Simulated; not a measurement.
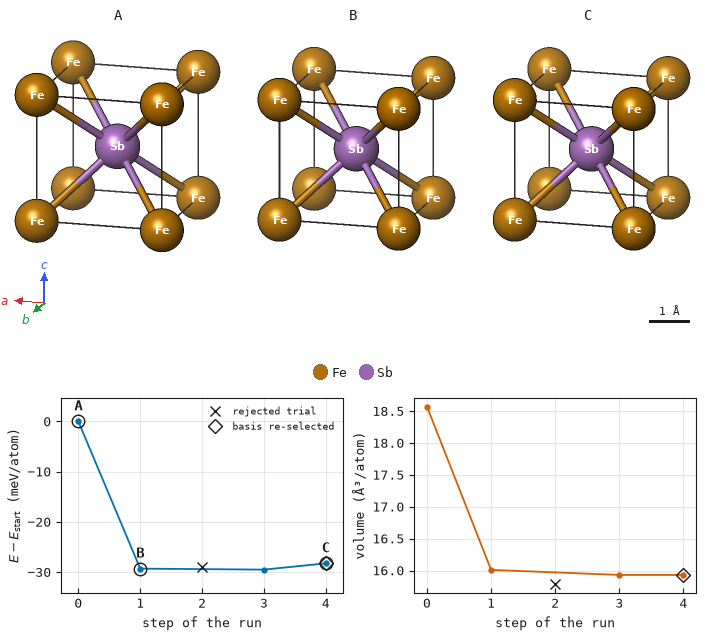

Frames of a relaxation of crystalline FeSb (built on the caesium chloride_221 type) (coarse preliminary run), marked on the history of the run. The picture is a ball-and-stick view of the cell of the calculation, seen from a free direction.

Case: caesium chloride type (Pm-3m, No. 221).

The calculation used an electronic-structure code, DFT PBE, scalar-relativistic, plane waves, PAW.

The input:
```yaml
crystal:
  lattice:
    - [3.3364633063, 0.0, 0.0]
    - [0.0, 3.3364633063, 0.0]
    - [0.0, 0.0, 3.3364633063]
  atoms:
    - { symbol: Fe, position: [0.0, 0.0, 0.0], spin: 2.52 }
    - { symbol: Sb, position: [0.5, 0.5, 0.5] }
basis:
  ecutwfc: 420
kpoints:
  mp_grid: { grid: [6, 6, 6] }
hamiltonian:
  xc: pbe
scf:
  occupations: { method: gaussian, width: 0.1 }
  lower_state_search: "off"
output:
  forces: true
  stress: true
  eigenvalues: true
  populations: true
magnetization:
  spin_polarized: true
relax:
  adjacent_minimum: "off"
  f_tol: 0.04
  max_steps: 70
  cell: { stress_tol: 0.4 }
```

Launched with:
```bash
dft run input.yaml --threads 1 --pin off --max-ram 2560MiB --backend cpu --events-out ev --progress --plain --runs-dir out
```

Q: What happens along the run?

A: The atoms keep their places relative to the cell (all moves are under 0.005 Å). The volume changes by −14.2 %, with a = b = c 3.336 → 3.170 Å (−5.0 %). Among the contacts that change: Sb2–Sb2 3.336 → 3.170 Å, Fe1–Sb2 2.889 → 2.745 Å. The space group stays Pm-3m (No. 221). Over 2 accepted moves (4 points after the start) the energy falls by 28.3 meV per atom. All forces vanish by symmetry, so only the cell relaxes. Pressure: −6.71 GPa at the start and 0.00 GPa at the end. The line search rejected the trial step at point 2 of the run, counted from 0. The SCF was repeated once at an unchanged geometry on a basis and grid sized afresh for the cell, which shifted the energy by 1.2 meV per atom at most. The run may lie on a higher electronic state than the lowest, so the end point isn't shown to be the ground-state structure. Energy changes below include the shifts from bases selected anew. From step 0 to 1: volume −13.8 %, energy −29.3 meV per atom. From step 1 to 4: volume −0.5 %, energy +1.0 meV per atom.

Time and hardware: the PBE cell relaxation behind this (2 atoms in its input) needed 35 s (wall time) on one thread of Arm Neoverse V1, with a peak memory of 0.36 GiB. The host was shared, and the program was a development build.
